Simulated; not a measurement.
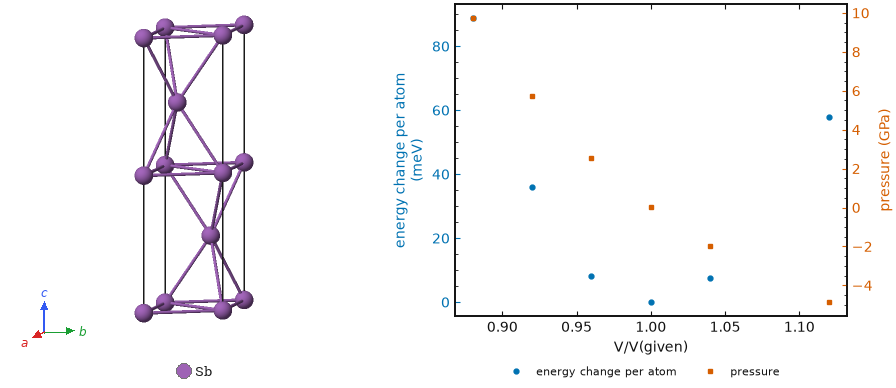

The plot gives the computed energy change per atom and pressure against V/V(given) for Sb, space group P6_3/mmc (No. 194). The conventional cell is drawn beside the plot.

Cell as given: a = 3.360 Å, b = 3.360 Å, c = 11.408 Å, α = 90.00°, β = 90.00°, γ = 120.00°; 4 atoms.

Calculation: plane-wave DFT, scalar-relativistic PAW made under PBE with cores redone for the functional, no dispersion; the given relaxed cell is scaled uniformly, energy at zero smearing counts from the unscaled cell, pressure at the given Fermi-Dirac smearing is positive in compression. Level: revPBE, no spin polarisation.

- wave cutoff: 420 eV
- smearing width: 0.1 eV
- k mesh: 14×14×4

V(given) is 27.88 Å³/atom.

The point at V/V(given) 1.08 is left out of the plot. What does the calculation give there?

```
V/V(given)  energy change per atom (meV)  pressure (GPa)
      1.08                         27.76           -3.59
```

Timing: 7 timed runs behind this (revPBE equation of state; inputs of 4 atoms) needed 4.8 to 9.4 s of wall time each (median 5.6 s), on 2 threads (processor not recorded). The program was a development build.
